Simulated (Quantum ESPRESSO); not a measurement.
# TiMo: 7 runs along one coordinate

System: TiMo (Pm-3m, 2 atoms in the cell).
Method: Kohn-Sham DFT of a periodic cell, LDA, PseudoDojo 0.4.1 SR LDA standard, no spin polarisation (Quantum ESPRESSO 7.5).

The 7 runs differ only in the geometry, by an even scaling of the cell at fixed fractional positions. The structure was built on a prototype by a generator; it need not be a known phase.

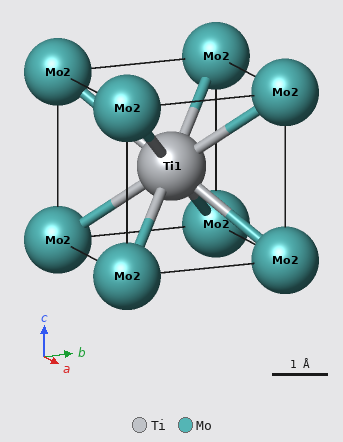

Figure 1. The structure of run 4 (ball-and-stick view of the cell of the calculation, seen slightly off an axis; atoms are numbered from 1 in the order of the input).

## Input of run 4
```
&CONTROL
  calculation = 'scf'
  prefix = 'pwscf'
  outdir = './tmp'
  pseudo_dir = './pseudo'
  tprnfor = .true.
  tstress = .true.
  disk_io = 'nowf'
/
&SYSTEM
  ibrav = 0
  nat = 2
  ntyp = 2
  ecutwfc = 84
  nbnd = 20
  occupations = 'smearing'
  smearing = 'fd'
  degauss = 0.00367493
/
&ELECTRONS
  conv_thr = 4d-10
  electron_maxstep = 120
  mixing_beta = 0.5
/
ATOMIC_SPECIES
Ti    47.8670 Ti.upf
Mo    95.9500 Mo.upf
CELL_PARAMETERS angstrom
   3.1649100000    0.0000000000    0.0000000000
   0.0000000000    3.1649100000    0.0000000000
   0.0000000000    0.0000000000    3.1649100000
ATOMIC_POSITIONS crystal
Ti     0.5000000000    0.5000000000    0.5000000000
Mo     0.0000000000    0.0000000000    0.0000000000
K_POINTS automatic
8 8 8 0 0 0
```

Command:
```bash
OMP_NUM_THREADS=1 pw.x -in pw.in > pw.out
```

Lattice vectors (Å) and fractional positions of run 4:
```
   3.164910    0.000000    0.000000
   0.000000    3.164910    0.000000
   0.000000    0.000000    3.164910
Ti  0.500000  0.500000  0.500000
Mo  0.000000  0.000000  0.000000
```

Run 5 differs from it as follows:
```diff
-   3.1649100000    0.0000000000    0.0000000000
-   0.0000000000    3.1649100000    0.0000000000
-   0.0000000000    0.0000000000    3.1649100000
+   3.1858702797    0.0000000000    0.0000000000
+   0.0000000000    3.1858702797    0.0000000000
+   0.0000000000    0.0000000000    3.1858702797
```

## Results, with one run withheld

| run | volume per atom (Å³) | free energy per atom, from the lowest run given (meV) | pressure (GPa) |
| --- | --- | --- | --- |
| 1 | 14.900 | 0.00 | −0.38 |
| 2 | 15.217 | 4.72 | −4.34 |
| 3 | 15.534 | 16.90 | −7.92 |
| 4 | 15.851 | 35.80 | −11.14 |
| 5 | 16.168 | ? | ? |
| 6 | 16.485 | 91.18 | −16.67 |
| 7 | 16.802 | 126.52 | −19.02 |

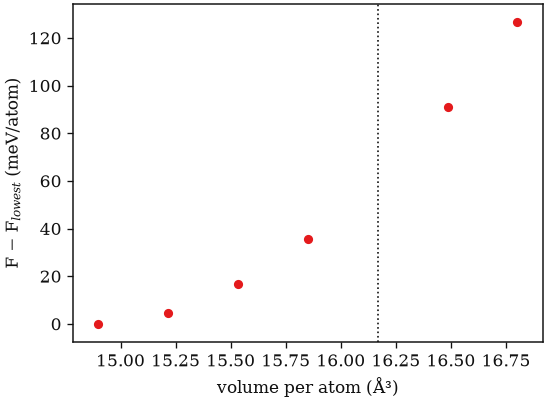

Figure 2. Free energy per atom of the runs given; the dotted line marks run 5.

Fit the runs given and predict run 5.

A cubic polynomial in V^(−2/3) (the Birch–Murnaghan form), fitted to the 6 runs given, misses them by under 0.01 meV per atom. With x = V^(−2/3) − 0.15899 Å⁻², it reads F = 30.637 − 9647 x + 7.5985e+05 x² − 1.8992e+05 x³ (meV per atom). At run 5 it gives 60.76 meV per atom, and the run itself gives 60.76. The slope of the fit gives a pressure −dF/dV of −14.04 GPa there, and the run prints −14.05 GPa. The fit has no minimum inside this range.

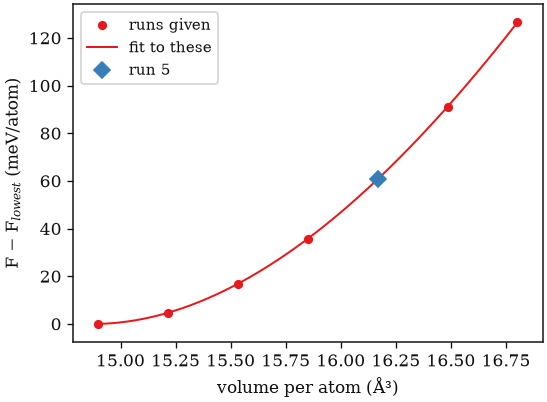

Figure 3. The fit and the withheld run.

## Some lines of the output (run 5)
```
[...]
     total energy              =    -259.16145680 Ry
     total energy              =    -259.43033185 Ry
     total energy              =    -259.42820479 Ry
     total energy              =    -259.43502692 Ry
     total energy              =    -259.43425549 Ry
     total energy              =    -259.43457935 Ry
     total energy              =    -259.43458630 Ry
     total energy              =    -259.43458587 Ry
     total energy              =    -259.43458625 Ry
     the Fermi energy is    16.6578 ev
!    total energy              =    -259.43458625 Ry
     The total energy is F=E-TS. E is the sum of the following terms:
     Computing stress (Cartesian axis) and pressure
          total   stress  (Ry/bohr**3)                   (kbar)     P=     -140.49
```

Run times: 7 timed runs behind this (LDA single point; inputs of 2 atoms) took 26 to 37 s of wall time each (median 30 s), on one thread of Arm Neoverse V1. The hosts were shared with other jobs.
